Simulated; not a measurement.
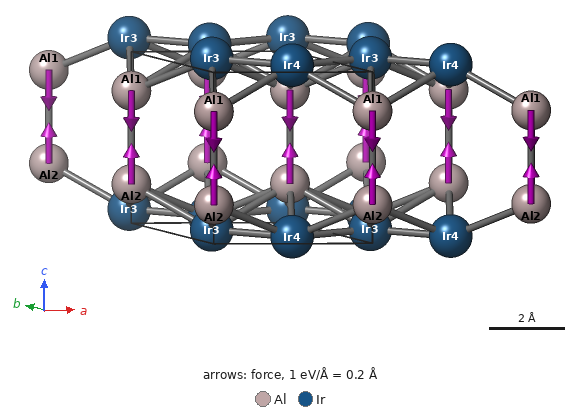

Starting geometry of solid AlIr (a generated structure, set up in P6/mmm) (coarse preliminary run) with the computed forces as purple arrows. Style: ball-and-stick. Shown: the cell of the calculation, repeated 2 × 2 × 1 with one cell outlined, from a free direction.

Level of theory: DFT PBE, scalar-relativistic, plane waves, PAW. Settings: plane-wave cutoff 420 eV; k-point mesh 6 × 6 × 4; occupations gaussian; smearing width 0.1 eV; no spin polarisation; cell and atoms relaxed; force threshold 0.04 eV/Å; at most 70 steps.

Is this structure relaxed? If not, where do the atoms go?

It isn't relaxed: the largest force vector, on Al atoms, is 5.66 eV/Å. The atoms end up moving mostly along the starting forces (cosine between the two patterns 1.00). The energy falls by 353 meV per atom in 5 accepted moves (7 points after the start). Largest force component: 5.7 eV/Å at the start, 0.027 eV/Å at the end. The pressure goes from 15.15 to 0.02 GPa. At 2 points the geometry stayed and the basis and grid were re-selected for the new cell (energy shift of 3.8 meV per atom at most each time). The largest moves relative to the cell, 0.14 Å, are those of Al1 and Al2. Al2 goes along +c. Ir stays in place. The volume changes by +12.6 %, with a = b 4.268 → 4.248 Å (−0.5 %), c 4.668 → 5.304 Å (+13.6 %). Near-neighbour distances that change, for instance: Al1–Al2 2.125 → 2.688 Å, Al1–Ir3 2.683 → 2.796 Å, Al1–Al2 (another image) 2.543 → 2.617 Å, Ir3–Ir4 2.464 → 2.452 Å. The space group stays P6/mmm (No. 191).

The PBE cell relaxation behind this (4 atoms in its input) took 41 s (wall time) on one thread of Intel Xeon at 2.5 GHz (Skylake/Cascade Lake), with a peak memory of 0.38 GiB. Launch command: `dft run input.yaml --threads 1 --pin off --max-ram 2560MiB --backend cpu --events-out ev --progress --plain --runs-dir out`. The host was shared, and the program was a development build.
